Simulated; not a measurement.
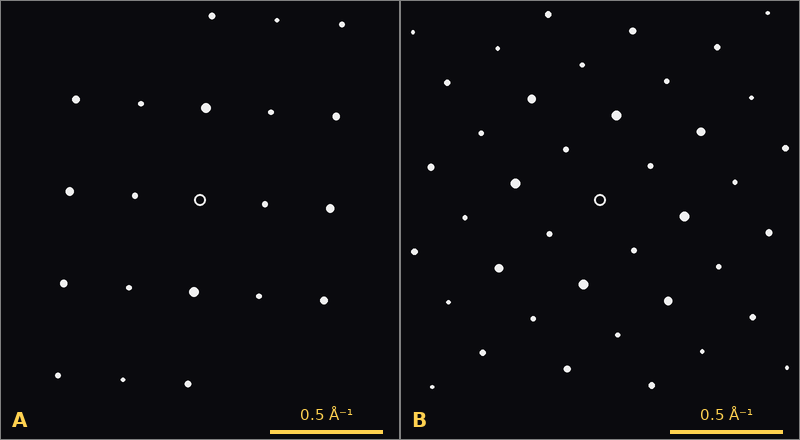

Kinematic electron diffraction patterns (120 kV, B = 0.5 Å², same scale, each along a low-index zone) of two structures of composition CdS, each relaxed at zero pressure with DFT PBE, scalar-relativistic, plane waves, PAW.

The structures (standard cells):
1. Pm-3m (No. 221), a = 3.410 Å, 2 atoms; generated start, possibly hypothetical
2. P4/nmm (No. 129), a = 5.159 Å, c = 5.483 Å, 4 atoms; generated start, possibly hypothetical

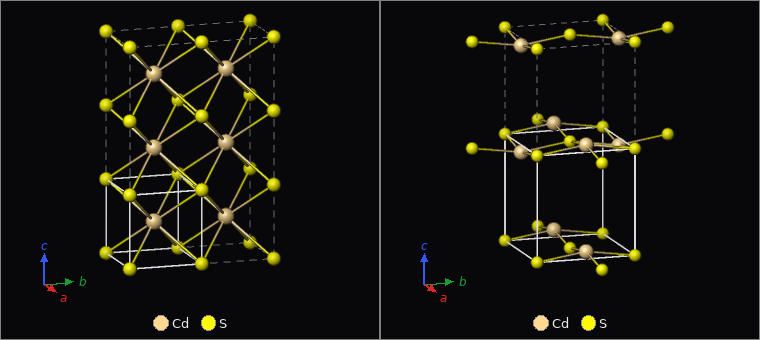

Drawings of the structures 1 to 2, from left to right (each may span several cells).

> Which pattern belongs to which structure, and along which zone?

A is structure 1 along [110] or an equivalent direction: rectangular net of 0 0 1 at d = 3.41 Å and 1 -1 0 at d = 2.41 Å, 90.0° apart. B is structure 2 along [001]: square net of 1 -1 0 at d = 3.65 Å and 1 1 0 at d = 3.65 Å, 90.0° apart (some points of this net are extinct or too weak to see).

> Which structure lies lowest at this level of theory, and by how much?

Structure 2 (P4/nmm, 36.49 Å³ an atom) is the lowest of these; structure 1 (Pm-3m, 19.82 Å³ an atom) lies about 230 meV an atom higher. These are static energies at 0 K; other structures, not shown, may lie lower still.

Of two timed runs behind this (PBE cell relaxation; inputs of 2 to 4 atoms), the shorter took 9.6 s of wall time and the longer 81 s, on one thread of Intel Xeon 6975P-C (Granite Rapids). Launch command: `dft run input.yaml --threads 1 --pin off --max-ram 2560MiB --backend cpu --events-out ev --progress --plain --runs-dir out`. The hosts were shared with other jobs. The program was a development build.
